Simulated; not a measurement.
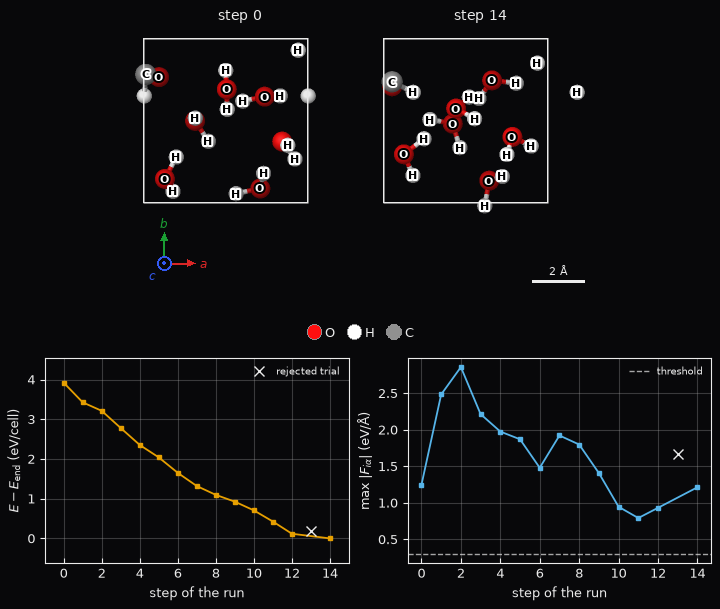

First and last geometry of a relaxation of an amorphous cell of composition H14CO7, with the history of the run. A ball-and-stick model of the cell of the calculation, seen along the c axis.

The cell holds 6 H2O + 1 H2CO. The run prepares the start of a later molecular dynamics calculation, from a guessed geometry.

Computed with DFT LDA, scalar-relativistic, plane waves, PAW. Set-up: plane-wave cutoff 420 eV; k-point mesh 1 × 1 × 1; occupations fermi dirac; smearing width 0.02 eV; no spin polarisation; atoms relaxed in a fixed cell; force threshold 0.3 eV/Å; at most 15 steps.

Q: Did the run converge, and what did it change?

A: The relaxation stopped without meeting its thresholds, so the last structure isn't shown to be converged. It used up its limit of 15 steps. After 13 accepted moves (14 points after the start) the energy has fallen by 3.921 eV per cell of the calculation. Largest force component: 1.2 eV/Å at the start, 1.2 eV/Å at the end. The line search rejected the trial step at point 13 of the run, counted from 0. An H atom moves most: 1.26 Å roughly along [2 0 1]. By element the largest moves are H 1.26 Å, O 1.03 Å, C 0.59 Å. The cell stays as it was. Near-neighbour distances that change, for instance: H–O 0.969 → 1.017 Å, H–O 0.969 → 0.995 Å, C–H 1.104 → 1.126 Å, C–O 1.220 → 1.232 Å. Among the angles between lasting bonds that change: H–O–H 104.0° → 110.1°, H–O–H 104.0° → 100.0°, H–C–H 115.7° → 119.5°. Cost: 13 s on 1 thread of Intel(R) Xeon(R) Platinum 8488C (Sapphire Rapids), on a shared host, peak memory 0.38 GiB.

Limits of the set-up: the periodic images lie only 6.4 Å apart, so the values are limited by the cell's size.
